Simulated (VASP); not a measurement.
SiC (2 atoms in the cell), run with VASP.

INCAR
```
ENCUT = 520.000000
SIGMA = 0.020000
EDIFF = 1.00e-07
GGA = PE
PREC = Accurate
IBRION = -1
ISIF = 2
ISMEAR = -1
NBANDS = 11
NSW = 0
LASPH = .TRUE.
LCHARG = .FALSE.
LWAVE = .FALSE.
LREAL = .FALSE.
IMIX = 1
AMIX = 0.1
NELM = 60
```

KPOINTS
```
KPOINTS created by Atomic Simulation Environment
0
Gamma
10 10 10
0 0 0
```

POSCAR
```
Si C
 1.0000000000000000
     0.0000000000000000    2.1780523510378273    2.1780523510378273
     2.1780523510378273    0.0000000000000000    2.1780523510378273
     2.1780523510378273    2.1780523510378273    0.0000000000000000
 Si  C
   1   1
Cartesian
  0.0000000000000000  0.0000000000000000 -0.0000000000000000
  1.0890261755189137  1.0890261755189137  1.0890261755189137
```

Q: How does the iteration go?

A: Not converged after 60 steps. The energy change is still falling at the last step (down to 5 × 10⁻⁷). The jump at step 6 comes where the charge density, held fixed for the first 5 steps, starts to be updated.

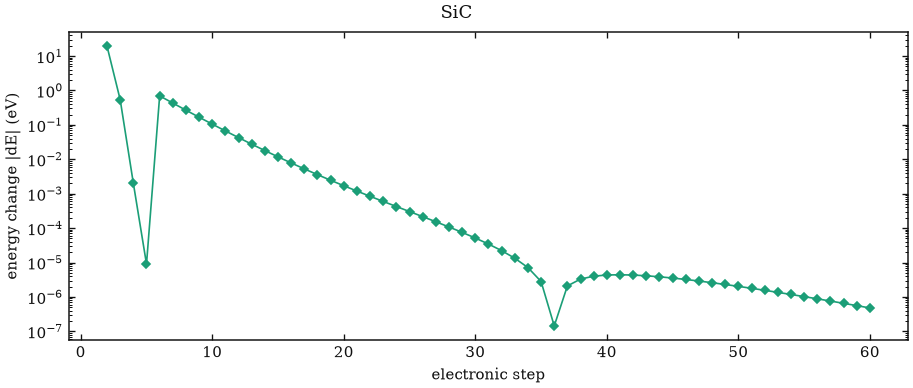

Electronic steps of a calculation: energy change |dE|.

Cost: the VASP run behind this (2 atoms in its input) lasted 30 s of wall time on one MPI rank of Intel Xeon Platinum 8488C. The command was `mpirun -np 1 vasp_std`. The host was shared with other jobs.
